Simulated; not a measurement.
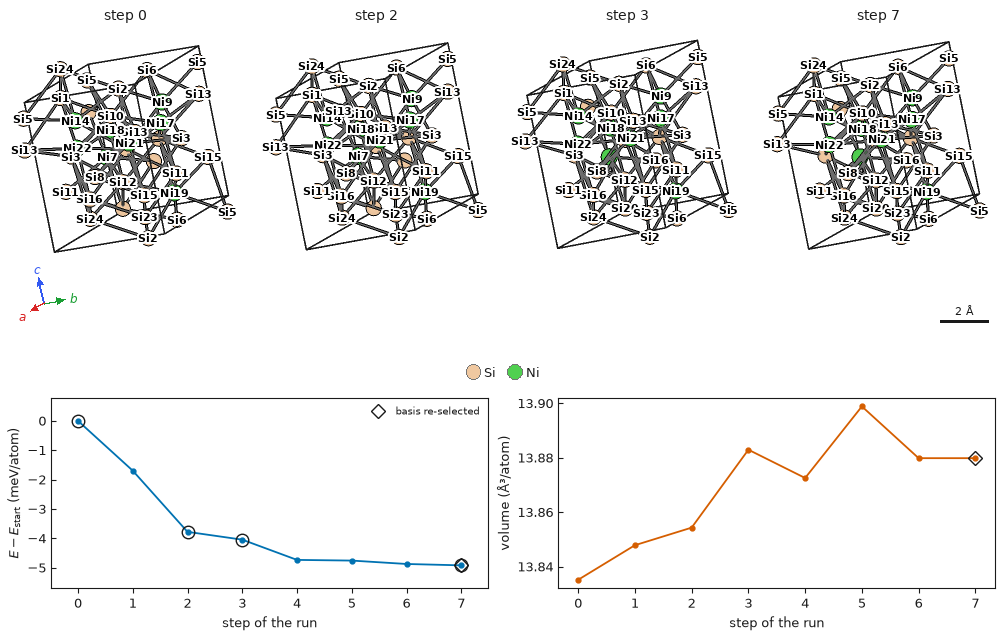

Frames of a relaxation of crystalline Si₂Ni (a generated structure, set up in P1) (coarse preliminary run), marked on the history of the run. Style: ball-and-stick. Shown: the cell of the calculation, reduced to other axes (origin shifted), slightly off an axis. Lengths and directions refer to the drawn axes.

Case: Ni and Si exchanged on 3 pairs of sites drawn at random in a supercell of the crystal, relaxed further on a centred mesh.

The calculation used DFT PBEsol, scalar-relativistic, plane waves, PAW.

Input file:
```yaml
crystal:
  lattice:
    - [5.6969402237, -0.5106815085, 5.5738249693]
    - [5.3342373181, 5.175575728, -0.1479786028]
    - [-0.1665144719, 5.1941115972, 5.2296579328]
  atoms:
    - { symbol: Si, position: [0.1736635122, 0.1054270712, 0.109979891] }
    - { symbol: Si, position: [0.1788932704, 0.5952773886, 0.1331788059] }
    - { symbol: Si, position: [0.5738701315, 0.1497518261, 0.1679002408] }
    - { symbol: Si, position: [0.5786963719, 0.6309346982, 0.1330041072] }
    - { symbol: Si, position: [0.1774291031, 0.1519224088, 0.6077400271] }
    - { symbol: Si, position: [0.1722508534, 0.5987373085, 0.5911173387] }
    - { symbol: Ni, position: [0.6937056585, 0.1156996509, 0.6068597351] }
    - { symbol: Si, position: [0.6335636935, 0.6325337356, 0.6183576609] }
    - { symbol: Ni, position: [0.3541083319, 0.3836364544, 0.3673707233] }
    - { symbol: Si, position: [0.3917921903, 0.8663630602, 0.3817880846] }
    - { symbol: Si, position: [0.8341966013, 0.3948083301, 0.380871363] }
    - { symbol: Si, position: [0.8379480158, 0.8864972604, 0.4024184042] }
    - { symbol: Si, position: [0.4244206491, 0.3375403591, 0.8325546956] }
    - { symbol: Ni, position: [0.299632887, 0.8879807207, 0.9048021162] }
    - { symbol: Si, position: [0.8490042153, 0.3866715063, 0.8641853219] }
    - { symbol: Si, position: [0.8210692414, 0.8840891015, 0.8849862809] }
    - { symbol: Ni, position: [0.5079250093, 0.509428758, 0.4878533215] }
    - { symbol: Ni, position: [0.505673738, 0.9870233158, 0.5217460797] }
    - { symbol: Ni, position: [0.9789118074, 0.5164411623, 0.4979110509] }
    - { symbol: Si, position: [0.0272256386, 0.0009123487, 0.5039764204] }
    - { symbol: Ni, position: [0.5136134939, 0.4964509659, 0.9697538782] }
    - { symbol: Ni, position: [0.4994510183, 0.9900745529, 0.0164790077] }
    - { symbol: Si, position: [0.0135467652, 0.4987386915, 0.9927307253] }
    - { symbol: Si, position: [0.9700451479, 0.9976811173, 0.0159184375] }
  symmetry: { detect: false }
basis:
  ecutwfc: 420
kpoints:
  mp_grid: { grid: [3, 4, 4] }
hamiltonian:
  xc: pbesol
scf:
  occupations: { method: gaussian, width: 0.1 }
  lower_state_search: "off"
output:
  forces: true
  stress: true
  eigenvalues: true
relax:
  adjacent_minimum: "off"
  f_tol: 0.04
  max_steps: 25
  cell: { stress_tol: 0.3 }
```

Run as
```bash
dft run input.yaml --threads 4 --pin off --max-ram 9216MiB --backend cpu --events-out ev --progress --plain --runs-dir out
```

What happens along the run?

Answer. The energy falls by 4.9 meV per atom in 6 accepted moves (7 points after the start). The largest force component goes from 0.16 to 0.027 eV/Å. Pressure: 0.28 GPa at the start and 0.04 GPa at the end. The SCF was repeated once at an unchanged geometry on a basis and grid sized afresh for the cell, which shifted the energy by less than 0.05 meV per atom at most. The atom that moves furthest relative to the cell is Si4 (0.24 Å along [0 −1 3]). By element the largest moves are Si 0.24 Å, Ni 0.07 Å. Cell: a 7.373 → 7.413 Å (+0.6 %), b 7.434 → 7.481 Å (+0.6 %), c 7.986 → 8.189 Å (+2.5 %), α 63.0° → 61.6°, β 64.3° → 62.6°, γ 62.6° → 60.9°. Volume +0.3 %. Some distances before and after: Si4–Ni14 2.808 → 2.555 Å, Si2–Si13 3.026 → 2.794 Å, Si4–Si11 2.760 → 2.978 Å, Ni7–Si13 2.513 → 2.676 Å. Among the angles between lasting bonds that change: Si10–Si4–Ni21 139.2° → 152.4°, Si1–Ni22–Si4 104.3° → 95.4°, Si4–Ni21–Si13 173.9° → 165.1°. The space group stays P1 (No. 1). The run took 6.4 min on 4 threads of Intel(R) Xeon(R) Platinum 8259CL CPU @ 2.50GHz (Skylake/Cascade Lake), on a shared host, peak memory 1.7 GiB. Energy changes below include the shifts from bases selected anew. From step 0 to 2: Si13 moves most (0.08 Å), volume +0.1 %, energy −3.8 meV per atom. From step 2 to 3: Si4 moves most (0.20 Å), volume +0.2 %, energy −0.3 meV per atom. From step 3 to 7: Si13 moves most (0.08 Å), energy −0.9 meV per atom.

| step | E − E(0), meV/atom | largest force component, eV/Å | pressure, GPa | volume, Å³/atom | note |
| --- | --- | --- | --- | --- | --- |
| 0 | 0.00 | 0.1613 | 0.28 | 13.835 |  |
| 1 | -1.70 | 0.1336 | 0.12 | 13.848 |  |
| 2 | -3.78 | 0.1126 | 0.06 | 13.854 |  |
| 3 | -4.04 | 0.1402 | -0.18 | 13.883 |  |
| 4 | -4.73 | 0.0728 | 0.04 | 13.873 |  |
| 5 | -4.76 | 0.0379 | -0.05 | 13.899 |  |
| 6 | -4.87 | 0.0265 | 0.03 | 13.880 |  |
| 7 | -4.92 | 0.0266 | 0.04 | 13.880 | same geometry, new basis |

Limits of the set-up: an element that often carries a moment was run without spin polarisation.
